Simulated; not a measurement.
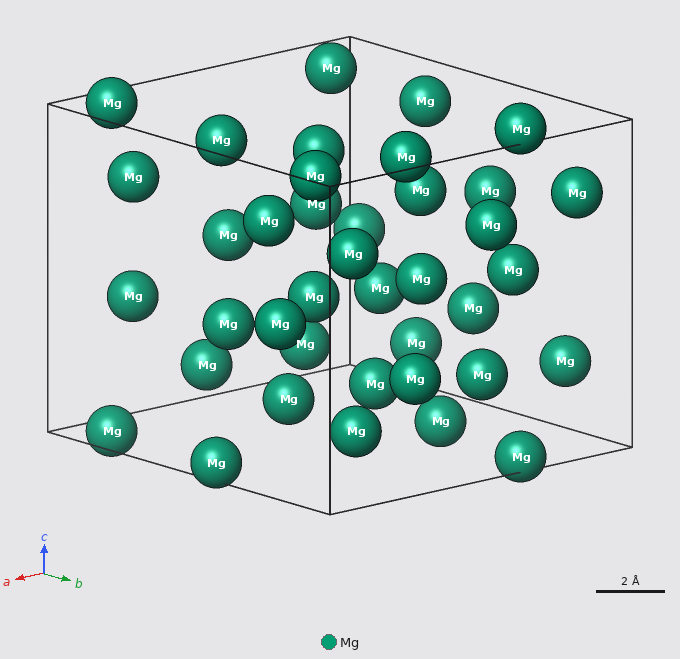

Fig. 1: The starting structure (spheres-only view of the cell of the calculation, seen at an oblique angle).

# Molecular dynamics, with input and output: Mg (part 1 of 5)

Mg (P1, 36 atoms in the cell), computed with DFT PBE, scalar-relativistic, plane waves, PAW, no spin polarisation.

The structure was built on a prototype by a generator; it need not be a known phase. It belongs to a series of runs on one base structure; here: dynamics from the last frame of the run before.

Log:
```
Warning: md: disabling space-group detection — thermal motion breaks the input geometry's symmetry, so no spatial operation reduces the k-mesh or symmetrises the density; time reversal is kept, so that k and −k are solved as one point where they differ and the mesh holds both, and exact exchange and, on two spinor components, a DFT+U term hold to it where the run has them: on two components no moment then forms, and a state that bears one, which a typed moment (crystal.atoms[].spin; refused beside efield: under a hybrid functional) reaches, can lie lower, under hf by electronvolts; crystal.symmetry.detect: false (a key that needs symmetry detection or time reversal refuses this as the deck is read) with time_reversal: false beside it drops time reversal too
band count auto-derived: 224 (N_el = 360.0; filled up to band 180; 216 by the electrons, moments and atoms)
Engine: dft, x86_64-unknown-linux-gnu
Pseudopotentials: kind: paw
Pseudopotential: Mg, paw, valence charge 10, recommended cutoff 420 eV (normal), Mg.paw
Functional definition: PBE
  parameter kappa = 0.804
  parameter beta = 0.06672455060314922
  exchange = pbe_x(kappa = kappa, mu = beta*pi^2/3)
  correlation = pbe_c(beta = beta)
Crystal: 36 atoms, lattice volume = 962.946 Å³
Basis set: ecut = 420 eV, 18865 PW (Γ), exchange–correlation on 144×144×150 points (8 copies of the dense FFT grid, shifted against one another)
Bands: 224, of which v1, the nominal top of the filled ones, is band 180 counted from 1 (179 counted from 0)
Symmetry: 1 space group operations
k-points: 1
Non-local potential: Mg, projectors of the file, l = 0: 3, l = 1: 2, l = 2: 1
PAW form: soft (Blöchl's): semilocal exchange-correlation on the pseudo side does not see the compensation charge
PAW one-centre angular grid: Mg, 110 points (default); XC on 64 Gauss nodes
Initial density: superposition of atomic densities (neutral atoms: chi_scale 0, normalization atom), corrected by the library's trained network
Initial wavefunctions: pseudopotential atomic-orbital guess
Functional: x = pbe(κ = 0.804, μ = 0.2195149727645171), c = pbe(β = 0.06672455060314922)
SCF iter   1: F=—  HF=-69237.021601 eV  |F-HF|=—  |Δ(HF+E_count)|=         —  Δρ=5.25e-3  dr2=2.21e0  ethr=1.77e-3  ⟨swp⟩=10.0  Hψ=1000  notcnv=0
preconditioner: auto → Kerker (q_TF=auto, 2.316 Å⁻¹)  [metal: Δε(μ)=0.122 eV  Ē_g=4.556 eV  σ=0.160 eV  W_gap=0.19  n_scr=212 (ndim 8)  ℏωp=10.2 eV  f_vac=0.005  D(μ)=29.22/eV (n_scr^D=212)]
SCF iter   2: F=—  HF=-69236.833399 eV  |F-HF|=—  |Δ(HF+E_count)|=   1.88e-1  Δρ=3.77e-3  dr2=1.10e0  ethr=6.15e-4  ⟨swp⟩=1.0  Hψ=258  notcnv=0
SCF iter   3: F=—  HF=-69236.660531 eV  |F-HF|=—  |Δ(HF+E_count)|=   1.73e-1  Δρ=8.63e-4  dr2=3.19e-2  ethr=3.05e-4  ⟨swp⟩=2.0  Hψ=242  notcnv=0
SCF iter   4: F=—  HF=-69236.656350 eV  |F-HF|=—  |Δ(HF+E_count)|=   4.18e-3  Δρ=4.39e-4  dr2=8.26e-3  ethr=8.85e-6  ⟨swp⟩=2.0  Hψ=261  notcnv=0
SCF iter   5: F=—  HF=-69236.655118 eV  |F-HF|=—  |Δ(HF+E_count)|=   1.23e-3  Δρ=1.34e-4  dr2=7.77e-4  ethr=2.29e-6  ⟨swp⟩=2.0  Hψ=254  notcnv=0
SCF iter   6: F=—  HF=-69236.655084 eV  |F-HF|=—  |Δ(HF+E_count)|=   3.40e-5  Δρ=6.58e-5  dr2=1.36e-4  ethr=2.16e-7  ⟨swp⟩=2.0  Hψ=281  notcnv=0
SCF iter   7: F=—  HF=-69236.655029 eV  |F-HF|=—  |Δ(HF+E_count)|=   5.49e-5  Δρ=2.92e-5  dr2=3.08e-5  ethr=3.78e-8  ⟨swp⟩=2.0  Hψ=394  notcnv=0
SCF iter   8: F=—  HF=-69236.654867 eV  |F-HF|=—  |Δ(HF+E_count)|=   1.62e-4  Δρ=1.04e-5  dr2=4.20e-6  ethr=8.54e-9  ⟨swp⟩=2.0  Hψ=417  notcnv=0
SCF iter   9: F=—  HF=-69236.654868 eV  |F-HF|=—  |Δ(HF+E_count)|=   2.47e-7  Δρ=3.71e-6  dr2=4.43e-7  ethr=1.17e-9  ⟨swp⟩=2.0  Hψ=395  notcnv=0
SCF iter  10: F=—  HF=-69236.654868 eV  |F-HF|=—  |Δ(HF+E_count)|=  4.95e-10  Δρ=1.67e-6  dr2=6.38e-8  ethr=1.23e-10  ⟨swp⟩=2.0  Hψ=397  notcnv=0
SCF iter  11: F=-69236.654868 eV  HF=-69236.654868 eV  |F-HF|=3.11e-9  |Δ(HF+E_count)|=   2.58e-9  Δρ=7.02e-7  dr2=1.38e-8  ethr=1.00e-11  ⟨swp⟩=4.0  Hψ=604  notcnv=0
SCF 1 converged in 11 iterations: F = -69236.654868 eV  dr2 = 1.38e-8
  greatest PAW one-centre occupation: 1.000 electrons in one spin orbital (limit 2), on the Mg atom at site 4 (counted from 0), in its partial waves of l = 0
md step     0: t =     0.00 fs  T =  1400.0 K (target 1440.0 K)  F+E_penalty+E_count = -69236.65486753 eV  E_kin = 6.514704 eV  (11 SCF iters)
Initial density: handed on by an earlier stage of this run
Initial wavefunctions: those handed on with the density
iter 1 solved again at ethr=6.92e-6 eV; its pass at ethr=3.10e-3 eV (dr2=2.49e-2 eV) is discarded
SCF iter   1: F=—  HF=-69236.671985 eV  |F-HF|=—  |Δ(HF+E_count)|=         —  Δρ=7.03e-4  dr2=2.53e-2  ethr=6.92e-6  ⟨swp⟩=2.0  Hψ=1148  notcnv=0
preconditioner: auto → Kerker (q_TF=auto, 2.316 Å⁻¹)  [metal: Δε(μ)=0.100 eV  Ē_g=4.513 eV  σ=0.160 eV  W_gap=0.15  n_scr=212 (ndim 8)  ℏωp=10.2 eV  f_vac=0.006  D(μ)=32.87/eV (n_scr^D=236)]
SCF iter   2: F=—  HF=-69236.669612 eV  |F-HF|=—  |Δ(HF+E_count)|=   2.37e-3  Δρ=4.47e-4  dr2=9.69e-3  ethr=6.92e-6  ⟨swp⟩=1.0  Hψ=224  notcnv=0
SCF iter   3: F=—  HF=-69236.668254 eV  |F-HF|=—  |Δ(HF+E_count)|=   1.36e-3  Δρ=7.98e-5  dr2=1.52e-4  ethr=2.69e-6  ⟨swp⟩=2.0  Hψ=242  notcnv=0
SCF iter   4: F=—  HF=-69236.668234 eV  |F-HF|=—  |Δ(HF+E_count)|=   1.93e-5  Δρ=2.82e-5  dr2=1.34e-5  ethr=4.21e-8  ⟨swp⟩=2.0  Hψ=308  notcnv=0
SCF iter   5: F=—  HF=-69236.668080 eV  |F-HF|=—  |Δ(HF+E_count)|=   1.54e-4  Δρ=8.11e-6  dr2=1.46e-6  ethr=3.73e-9  ⟨swp⟩=2.0  Hψ=399  notcnv=0
SCF iter   6: F=—  HF=-69236.668080 eV  |F-HF|=—  |Δ(HF+E_count)|=   6.58e-8  Δρ=2.63e-6  dr2=2.06e-7  ethr=4.06e-10  ⟨swp⟩=2.0  Hψ=400  notcnv=0
SCF iter   7: F=-69236.668080 eV  HF=-69236.668080 eV  |F-HF|=1.03e-8  |Δ(HF+E_count)|=   8.93e-9  Δρ=9.19e-7  dr2=2.66e-8  ethr=1.00e-11  ⟨swp⟩=4.0  Hψ=646  notcnv=0
SCF 2 converged in 7 iterations: F = -69236.668080 eV  dr2 = 2.66e-8
md step     1: t =     2.00 fs  T =  1384.3 K (target 1438.1 K)  F+E_penalty+E_count = -69236.66808019 eV  E_kin = 6.441446 eV  (7 SCF iters)
[... from here on the SCF iterations and repeated set-up lines of each step are left out, up to the last step ...]
SCF 3 converged in 7 iterations: F = -69236.678312 eV  dr2 = 3.10e-8
md step     2: t =     4.00 fs  T =  1386.0 K (target 1434.3 K)  F+E_penalty+E_count = -69236.67831196 eV  E_kin = 6.449493 eV  (7 SCF iters)
md step     3: t =     6.00 fs  T =  1401.7 K (target 1430.5 K)  F+E_penalty+E_count = -69236.69392096 eV  E_kin = 6.522728 eV  (7 SCF iters)
md step     4: t =     8.00 fs  T =  1469.5 K (target 1426.7 K)  F+E_penalty+E_count = -69236.69898993 eV  E_kin = 6.838003 eV  (7 SCF iters)
md step     5: t =    10.00 fs  T =  1460.4 K (target 1422.9 K)  F+E_penalty+E_count = -69236.68822958 eV  E_kin = 6.795910 eV  (6 SCF iters)
md step     6: t =    12.00 fs  T =  1318.8 K (target 1419.1 K)  F+E_penalty+E_count = -69236.66737507 eV  E_kin = 6.136835 eV  (6 SCF iters)
md step     7: t =    14.00 fs  T =  1302.9 K (target 1415.3 K)  F+E_penalty+E_count = -69236.65594251 eV  E_kin = 6.062969 eV  (5 SCF iters)
md step     8: t =    16.00 fs  T =  1291.0 K (target 1411.5 K)  F+E_penalty+E_count = -69236.65098101 eV  E_kin = 6.007623 eV  (6 SCF iters)
md step     9: t =    18.00 fs  T =  1150.9 K (target 1407.7 K)  F+E_penalty+E_count = -69236.63631914 eV  E_kin = 5.355368 eV  (6 SCF iters)
md step    10: t =    20.00 fs  T =  1141.2 K (target 1403.9 K)  F+E_penalty+E_count = -69236.61883928 eV  E_kin = 5.310400 eV  (7 SCF iters)
md step    11: t =    22.00 fs  T =  1129.7 K (target 1400.1 K)  F+E_penalty+E_count = -69236.61059371 eV  E_kin = 5.256675 eV  (6 SCF iters)
md step    12: t =    24.00 fs  T =  1217.8 K (target 1396.3 K)  F+E_penalty+E_count = -69236.62110400 eV  E_kin = 5.666897 eV  (6 SCF iters)
md step    13: t =    26.00 fs  T =  1135.5 K (target 1392.5 K)  F+E_penalty+E_count = -69236.65096418 eV  E_kin = 5.283780 eV  (6 SCF iters)
md step    14: t =    28.00 fs  T =  1140.2 K (target 1388.7 K)  F+E_penalty+E_count = -69236.69859173 eV  E_kin = 5.305752 eV  (6 SCF iters)
md step    15: t =    30.00 fs  T =  1112.4 K (target 1384.9 K)  F+E_penalty+E_count = -69236.75004150 eV  E_kin = 5.176252 eV  (6 SCF iters)
md step    16: t =    32.00 fs  T =  1204.0 K (target 1381.1 K)  F+E_penalty+E_count = -69236.78777593 eV  E_kin = 5.602559 eV  (6 SCF iters)
md step    17: t =    34.00 fs  T =  1168.4 K (target 1377.3 K)  F+E_penalty+E_count = -69236.79990458 eV  E_kin = 5.436887 eV  (6 SCF iters)
md step    18: t =    36.00 fs  T =  1271.0 K (target 1373.5 K)  F+E_penalty+E_count = -69236.78278224 eV  E_kin = 5.914544 eV  (6 SCF iters)
md step    19: t =    38.00 fs  T =  1327.3 K (target 1369.7 K)  F+E_penalty+E_count = -69236.73380301 eV  E_kin = 6.176202 eV  (6 SCF iters)
md step    20: t =    40.00 fs  T =  1210.1 K (target 1365.9 K)  F+E_penalty+E_count = -69236.65864299 eV  E_kin = 5.630878 eV  (8 SCF iters)
md step    21: t =    42.00 fs  T =  1214.4 K (target 1362.1 K)  F+E_penalty+E_count = -69236.56882490 eV  E_kin = 5.650890 eV  (6 SCF iters)
md step    22: t =    44.00 fs  T =  1246.8 K (target 1358.3 K)  F+E_penalty+E_count = -69236.48194408 eV  E_kin = 5.802023 eV  (6 SCF iters)
md step    23: t =    46.00 fs  T =  1291.8 K (target 1354.5 K)  F+E_penalty+E_count = -69236.40353123 eV  E_kin = 6.011286 eV  (6 SCF iters)
md step    24: t =    48.00 fs  T =  1306.7 K (target 1350.7 K)  F+E_penalty+E_count = -69236.31869670 eV  E_kin = 6.080590 eV  (6 SCF iters)
md step    25: t =    50.00 fs  T =  1324.3 K (target 1346.9 K)  F+E_penalty+E_count = -69236.22497973 eV  E_kin = 6.162298 eV  (6 SCF iters)
md step    26: t =    52.00 fs  T =  1168.0 K (target 1343.1 K)  F+E_penalty+E_count = -69236.12249183 eV  E_kin = 5.434945 eV  (5 SCF iters)
md step    27: t =    54.00 fs  T =  1153.4 K (target 1339.3 K)  F+E_penalty+E_count = -69236.03564393 eV  E_kin = 5.367177 eV  (6 SCF iters)
md step    28: t =    56.00 fs  T =  1090.1 K (target 1335.5 K)  F+E_penalty+E_count = -69235.97117198 eV  E_kin = 5.072825 eV  (5 SCF iters)
md step    29: t =    58.00 fs  T =  1023.1 K (target 1331.7 K)  F+E_penalty+E_count = -69235.91409310 eV  E_kin = 4.760829 eV  (5 SCF iters)
md step    30: t =    60.00 fs  T =  1021.9 K (target 1327.9 K)  F+E_penalty+E_count = -69235.84991663 eV  E_kin = 4.755152 eV  (8 SCF iters)
md step    31: t =    62.00 fs  T =  1060.8 K (target 1324.1 K)  F+E_penalty+E_count = -69235.79638824 eV  E_kin = 4.936328 eV  (6 SCF iters)
md step    32: t =    64.00 fs  T =   993.3 K (target 1320.3 K)  F+E_penalty+E_count = -69235.77204329 eV  E_kin = 4.622005 eV  (5 SCF iters)
md step    33: t =    66.00 fs  T =   964.7 K (target 1316.5 K)  F+E_penalty+E_count = -69235.77425955 eV  E_kin = 4.489308 eV  (6 SCF iters)
md step    34: t =    68.00 fs  T =   865.2 K (target 1312.7 K)  F+E_penalty+E_count = -69235.79282731 eV  E_kin = 4.025998 eV  (5 SCF iters)
md step    35: t =    70.00 fs  T =   922.9 K (target 1308.9 K)  F+E_penalty+E_count = -69235.83994698 eV  E_kin = 4.294662 eV  (6 SCF iters)
md step    36: t =    72.00 fs  T =   916.3 K (target 1305.1 K)  F+E_penalty+E_count = -69235.92013438 eV  E_kin = 4.263730 eV  (5 SCF iters)
md step    37: t =    74.00 fs  T =  1021.6 K (target 1301.3 K)  F+E_penalty+E_count = -69236.03146454 eV  E_kin = 4.753727 eV  (5 SCF iters)
md step    38: t =    76.00 fs  T =  1177.6 K (target 1297.5 K)  F+E_penalty+E_count = -69236.18282529 eV  E_kin = 5.479936 eV  (6 SCF iters)
md step    39: t =    78.00 fs  T =  1272.8 K (target 1293.7 K)  F+E_penalty+E_count = -69236.36823135 eV  E_kin = 5.922750 eV  (6 SCF iters)
md step    40: t =    80.00 fs  T =  1404.1 K (target 1289.9 K)  F+E_penalty+E_count = -69236.57462223 eV  E_kin = 6.533606 eV  (8 SCF iters)
md step    41: t =    82.00 fs  T =  1482.1 K (target 1286.1 K)  F+E_penalty+E_count = -69236.77350784 eV  E_kin = 6.896649 eV  (6 SCF iters)
md step    42: t =    84.00 fs  T =  1510.1 K (target 1282.3 K)  F+E_penalty+E_count = -69236.94486232 eV  E_kin = 7.027023 eV  (6 SCF iters)
md step    43: t =    86.00 fs  T =  1572.1 K (target 1278.5 K)  F+E_penalty+E_count = -69237.06690940 eV  E_kin = 7.315568 eV  (5 SCF iters)
md step    44: t =    88.00 fs  T =  1499.1 K (target 1274.7 K)  F+E_penalty+E_count = -69237.12609029 eV  E_kin = 6.975628 eV  (6 SCF iters)
md step    45: t =    90.00 fs  T =  1548.6 K (target 1270.9 K)  F+E_penalty+E_count = -69237.14332758 eV  E_kin = 7.206017 eV  (6 SCF iters)
md step    46: t =    92.00 fs  T =  1507.3 K (target 1267.1 K)  F+E_penalty+E_count = -69237.13859447 eV  E_kin = 7.013950 eV  (6 SCF iters)
md step    47: t =    94.00 fs  T =  1491.9 K (target 1263.3 K)  F+E_penalty+E_count = -69237.11134620 eV  E_kin = 6.942223 eV  (6 SCF iters)
md step    48: t =    96.00 fs  T =  1424.8 K (target 1259.5 K)  F+E_penalty+E_count = -69237.05615201 eV  E_kin = 6.630127 eV  (5 SCF iters)
md step    49: t =    98.00 fs  T =  1479.3 K (target 1255.7 K)  F+E_penalty+E_count = -69236.97184007 eV  E_kin = 6.883762 eV  (6 SCF iters)
md step    50: t =   100.00 fs  T =  1518.2 K (target 1251.9 K)  F+E_penalty+E_count = -69236.85457398 eV  E_kin = 7.064550 eV  (7 SCF iters)
md step    51: t =   102.00 fs  T =  1558.7 K (target 1248.1 K)  F+E_penalty+E_count = -69236.69748916 eV  E_kin = 7.252998 eV  (6 SCF iters)
md step    52: t =   104.00 fs  T =  1463.0 K (target 1244.3 K)  F+E_penalty+E_count = -69236.51533023 eV  E_kin = 6.807781 eV  (5 SCF iters)
md step    53: t =   106.00 fs  T =  1312.5 K (target 1240.5 K)  F+E_penalty+E_count = -69236.34686989 eV  E_kin = 6.107582 eV  (6 SCF iters)
md step    54: t =   108.00 fs  T =  1403.4 K (target 1236.7 K)  F+E_penalty+E_count = -69236.20954988 eV  E_kin = 6.530404 eV  (5 SCF iters)
md step    55: t =   110.00 fs  T =  1388.6 K (target 1232.9 K)  F+E_penalty+E_count = -69236.08374030 eV  E_kin = 6.461618 eV  (6 SCF iters)
md step    56: t =   112.00 fs  T =  1391.7 K (target 1229.1 K)  F+E_penalty+E_count = -69235.95926049 eV  E_kin = 6.476209 eV  (5 SCF iters)
md step    57: t =   114.00 fs  T =  1374.1 K (target 1225.3 K)  F+E_penalty+E_count = -69235.84787510 eV  E_kin = 6.394155 eV  (6 SCF iters)
md step    58: t =   116.00 fs  T =  1335.9 K (target 1221.5 K)  F+E_penalty+E_count = -69235.76711932 eV  E_kin = 6.216256 eV  (6 SCF iters)
md step    59: t =   118.00 fs  T =  1330.3 K (target 1217.7 K)  F+E_penalty+E_count = -69235.72832804 eV  E_kin = 6.190392 eV  (5 SCF iters)
md step    60: t =   120.00 fs  T =  1303.9 K (target 1213.9 K)  F+E_penalty+E_count = -69235.73893892 eV  E_kin = 6.067385 eV  (8 SCF iters)
md step    61: t =   122.00 fs  T =  1194.3 K (target 1210.1 K)  F+E_penalty+E_count = -69235.77421757 eV  E_kin = 5.557432 eV  (6 SCF iters)
md step    62: t =   124.00 fs  T =  1248.9 K (target 1206.3 K)  F+E_penalty+E_count = -69235.83301149 eV  E_kin = 5.811676 eV  (6 SCF iters)
md step    63: t =   126.00 fs  T =  1297.4 K (target 1202.5 K)  F+E_penalty+E_count = -69235.92980973 eV  E_kin = 6.037332 eV  (5 SCF iters)
md step    64: t =   128.00 fs  T =  1293.5 K (target 1198.7 K)  F+E_penalty+E_count = -69236.03716700 eV  E_kin = 6.019197 eV  (6 SCF iters)
md step    65: t =   130.00 fs  T =  1228.8 K (target 1194.9 K)  F+E_penalty+E_count = -69236.12472784 eV  E_kin = 5.717968 eV  (6 SCF iters)
md step    66: t =   132.00 fs  T =  1174.9 K (target 1191.1 K)  F+E_penalty+E_count = -69236.18753134 eV  E_kin = 5.467080 eV  (6 SCF iters)
md step    67: t =   134.00 fs  T =  1147.2 K (target 1187.3 K)  F+E_penalty+E_count = -69236.22623580 eV  E_kin = 5.338524 eV  (6 SCF iters)
md step    68: t =   136.00 fs  T =  1201.7 K (target 1183.5 K)  F+E_penalty+E_count = -69236.24590540 eV  E_kin = 5.591949 eV  (6 SCF iters)
md step    69: t =   138.00 fs  T =  1070.2 K (target 1179.7 K)  F+E_penalty+E_count = -69236.24672597 eV  E_kin = 4.980171 eV  (5 SCF iters)
md step    70: t =   140.00 fs  T =  1138.8 K (target 1175.9 K)  F+E_penalty+E_count = -69236.22018565 eV  E_kin = 5.299106 eV  (8 SCF iters)
md step    71: t =   142.00 fs  T =  1080.3 K (target 1172.1 K)  F+E_penalty+E_count = -69236.17161942 eV  E_kin = 5.026913 eV  (6 SCF iters)
md step    72: t =   144.00 fs  T =  1132.7 K (target 1168.3 K)  F+E_penalty+E_count = -69236.14343129 eV  E_kin = 5.270628 eV  (6 SCF iters)
md step    73: t =   146.00 fs  T =  1054.4 K (target 1164.5 K)  F+E_penalty+E_count = -69236.15013322 eV  E_kin = 4.906685 eV  (6 SCF iters)
md step    74: t =   148.00 fs  T =  1068.9 K (target 1160.7 K)  F+E_penalty+E_count = -69236.17342798 eV  E_kin = 4.973799 eV  (5 SCF iters)
md step    75: t =   150.00 fs  T =   998.1 K (target 1156.9 K)  F+E_penalty+E_count = -69236.21481099 eV  E_kin = 4.644676 eV  (5 SCF iters)
md step    76: t =   152.00 fs  T =   997.3 K (target 1153.1 K)  F+E_penalty+E_count = -69236.28536264 eV  E_kin = 4.640731 eV  (5 SCF iters)
md step    77: t =   154.00 fs  T =  1031.7 K (target 1149.3 K)  F+E_penalty+E_count = -69236.36973093 eV  E_kin = 4.801009 eV  (5 SCF iters)
md step    78: t =   156.00 fs  T =   941.9 K (target 1145.5 K)  F+E_penalty+E_count = -69236.44760847 eV  E_kin = 4.382893 eV  (6 SCF iters)
md step    79: t =   158.00 fs  T =   936.0 K (target 1141.7 K)  F+E_penalty+E_count = -69236.54464324 eV  E_kin = 4.355756 eV  (5 SCF iters)
```

Run time: the PBE dynamics run behind this (36 atoms in its input) took 11 min of wall time on 4 threads of Intel Xeon 6975P-C (Granite Rapids), with a peak memory of 1.1 GiB. Command: `dft run input.yaml --threads 4 --pin off --max-ram 10240MiB --backend cpu --events-out ev --progress --plain --runs-dir out`. The host was shared, and the program was a development build.
